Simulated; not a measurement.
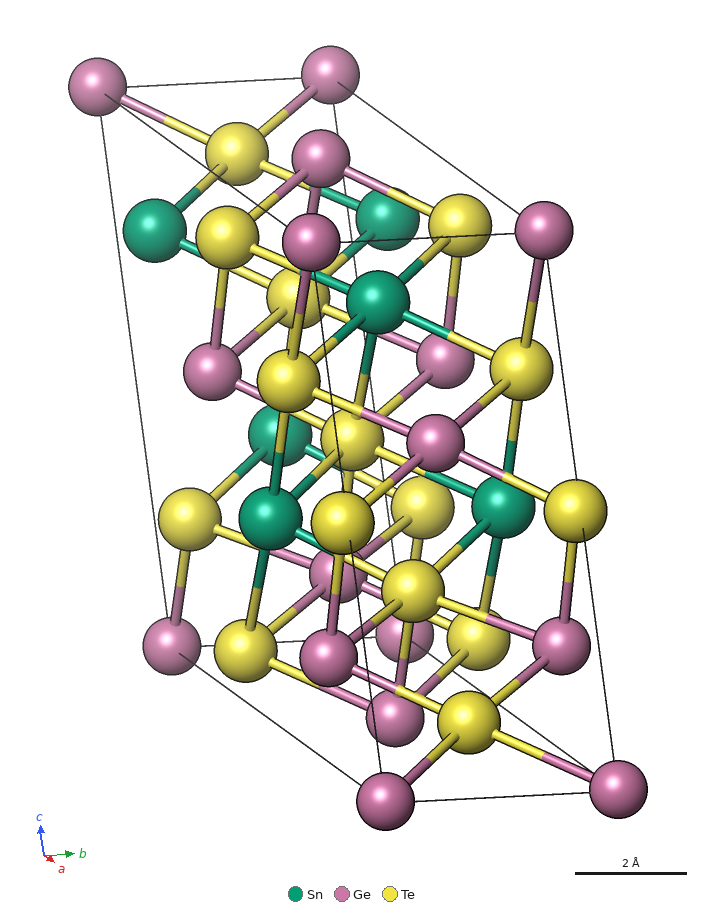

A ball-and-stick rendering, viewed slightly off an axis. The outline marks the conventional unit cell. Cell: a = 15.02 Å, b = 4.35 Å, c = 10.65 Å, α = 90.00°, β = 119.35°, γ = 90.00°.

Origin of the cell: a structure type filled with these elements by a generator (whether the compound takes this form wasn't checked). Earlier steps of the study, as a rule a relaxation of our own, may have changed the cell and positions, so they can lie some per cent off the listed ones. An electronic-structure calculation with the program was run on it.

Question: Characterise what is shown.

Answer: The compound is Sn2Ge3Te5. Space group: Cm (No. 8). Lattice: base-centred monoclinic. The cell comprises 2 formula units: 4 Sn, 6 Ge, 10 Te. Counting atoms within bonding range gives coordination numbers of Sn 6, Ge 5 to 6 (mean 5.3) and Te 5 to 6 (mean 5.6).

Method used: DFT PBE, scalar-relativistic, plane waves, PAW. It ran with plane waves up to 420 eV, k-points about 0.17 Å⁻¹ apart, Gaussian smearing of 0.02 eV, no spin polarisation.

Question: What is the electronic character?

Answer: A semiconductor at this level, with a gap of 0.33 eV, indirect.

Question: Give the Bader charge of each element.

Answer: Sn +0.62 e; Ge +0.41 e; Te -0.55 to -0.45 e.

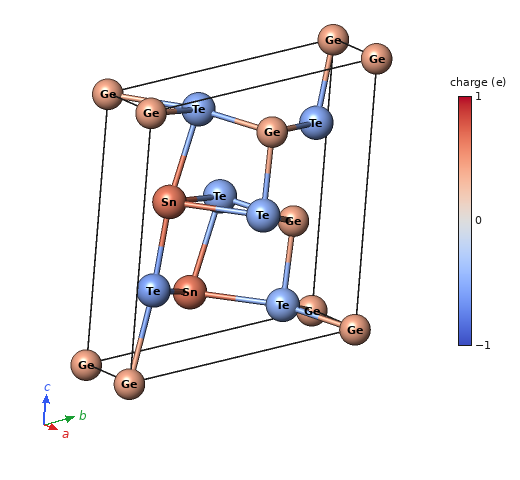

The atoms coloured by those charges. The run's cell of 10 atoms is drawn in a reduced setting, so axes and origin can differ from the first picture.

Question: Does this geometry sit at a stationary point of the energy?

Answer: Yes. The largest force is 0.01 eV/Å. The pressure is 0.0 GPa, close to zero.

Time and hardware: the PBE single point behind this (10 atoms in its input) took 18 min of wall time on 4 threads of Intel Xeon at 2.5 GHz (Skylake/Cascade Lake), with a peak memory of 5.9 GiB. Launch command: `dft run input.yaml --threads 4 --pin off --max-ram 8192MiB --backend cpu --events-out ev --progress --plain --runs-dir out`. The host was shared with other jobs. The program was a development build.
